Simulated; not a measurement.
Consider CuO.

Input

```
crystal:
  lattice:
    - [2.645206484, 0.0, 0.0]
    - [0.0, 2.645206484, 0.0]
    - [0.0, 0.0, 2.645206484]
  atoms:
    - { symbol: Cu, position: [0.5, 0.5, 0.5], spin: 0.52 }
    - { symbol: O, position: [0.0, 0.0, 0.0], spin: 0.6 }
basis:
  ecutwfc: 420
kpoints:
  mp_grid: { grid: [20, 20, 20] }
hamiltonian:
  xc: pbe
scf:
  occupations: { method: gaussian, width: 0.1 }
output:
  forces: true
  stress: true
  eigenvalues: true
  populations: true
  write_density: true
  write_potential: true
  elf: true
  volumetric_format: npy
magnetization:
  spin_polarized: true
relax:
  adjacent_minimum: "off"
  f_tol: 0.01
  max_steps: 80
  cell: { stress_tol: 0.05 }
```

Command:

```sh
dft run input.yaml --threads 1 --pin off --max-ram 2560MiB --backend cpu --events-out ev --progress --plain --runs-dir out
```

Below, planes, directions and counts refer to the conventional cell (a = 2.65 Å, b = 2.65 Å, c = 2.65 Å, α = 90.00°, β = 90.00°, γ = 90.00°).

Space group Pm-3m; a structure generated by program, which may or may not match a known phase; spin-polarised.

Theory: DFT PBE, scalar-relativistic, plane waves, PAW.

Predict the valence pseudo-density, electron localisation function and spin density between the atoms.

Cu–O (2.29 Å): ρ is about 0.31 e/Å³ halfway; the ELF is about 0.15 at the midpoint (no localised pair shows between them).
The largest spin moments sit on Cu: +0.5 μB; O: +0.5 μB in one cell of 2 atoms: parallel main moments (a ferromagnetic arrangement) in this solution. The cell of the calculation (2 atoms) carries 1.0 μB of net spin moment.

Does the calculation give a band gap?

It has no gap at the Fermi level in this calculation; for some compounds with open d or f shells that is a failure of the functional, or of the magnetic order tried, and not a property.

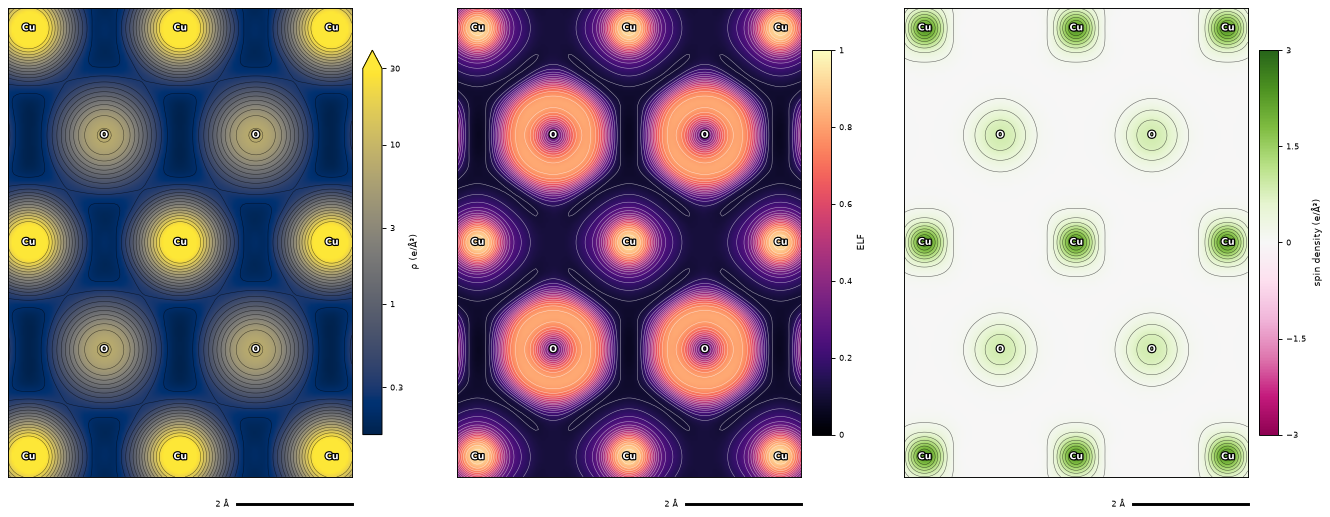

Computed valence pseudo-density, electron localisation function and spin density on the (110) plane of the conventional cell, in this order. 

Cost: a run of the PBE cell relaxation behind this (2 atoms in its input) took 73 s (wall time) on one thread of Intel Xeon Platinum 8259CL (Skylake/Cascade Lake), with a peak memory of 0.51 GiB. The host was shared, so the time is rough. The program was a development build.
